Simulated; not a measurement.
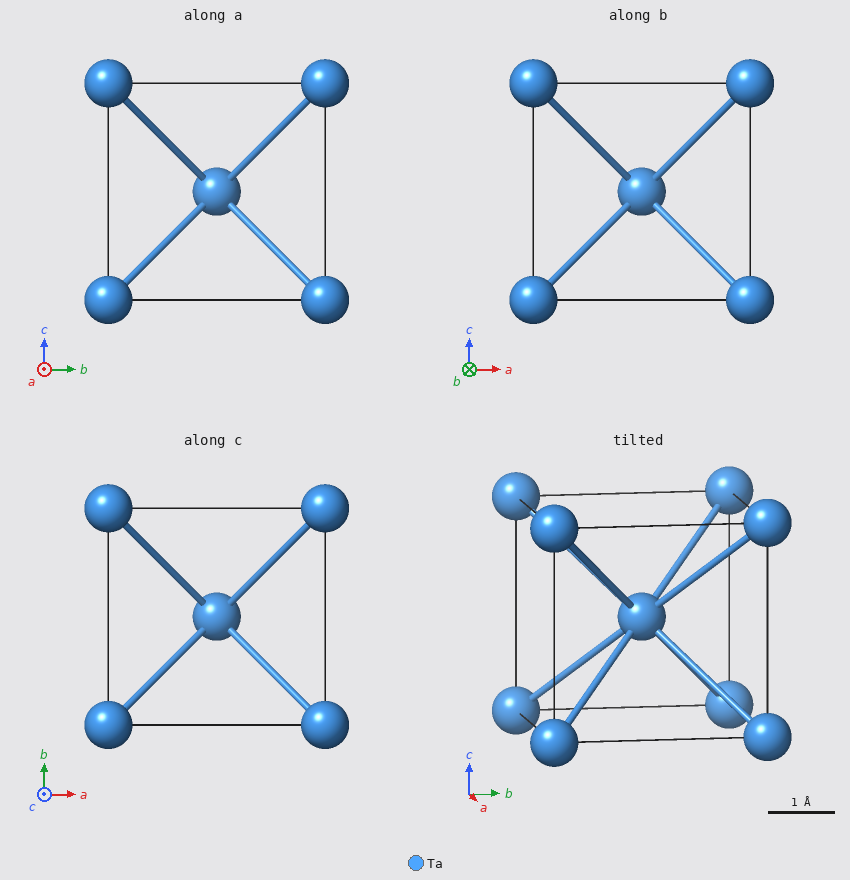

Drawn in the ball-and-stick manner and seen along the a axis, along the b axis, along the c axis and slightly off an axis. The lines enclose the conventional unit cell; boundary atoms appear with their images.

Lattice parameters: a = 3.3043 Å, b = 3.3043 Å, c = 3.3043 Å, α = 90.000°, β = 90.000°, γ = 90.000°.

Question: Express the structure as a CIF with its space group and independent sites.

Answer:
```cif
data_structure
_symmetry_space_group_name_H-M 'I m -3 m'
_symmetry_Int_Tables_number 229
_cell_length_a 3.3043
_cell_length_b 3.3043
_cell_length_c 3.3043
_cell_angle_alpha 90.000
_cell_angle_beta 90.000
_cell_angle_gamma 90.000
_cell_volume 36.08
loop_
_atom_site_label
_atom_site_type_symbol
_atom_site_symmetry_multiplicity
_atom_site_Wyckoff_symbol
_atom_site_fract_x
_atom_site_fract_y
_atom_site_fract_z
_atom_site_occupancy
Ta1 Ta 2 a 0.0000 0.0000 0.0000 1
```

Its origin is the standard structure of this element. The cell was then set to another volume. A calculation with the program used it as input.

Time and hardware: a run of the r2SCAN single point behind this took 2.5 s (wall time) on 2 threads (processor not recorded). The program was a development build.
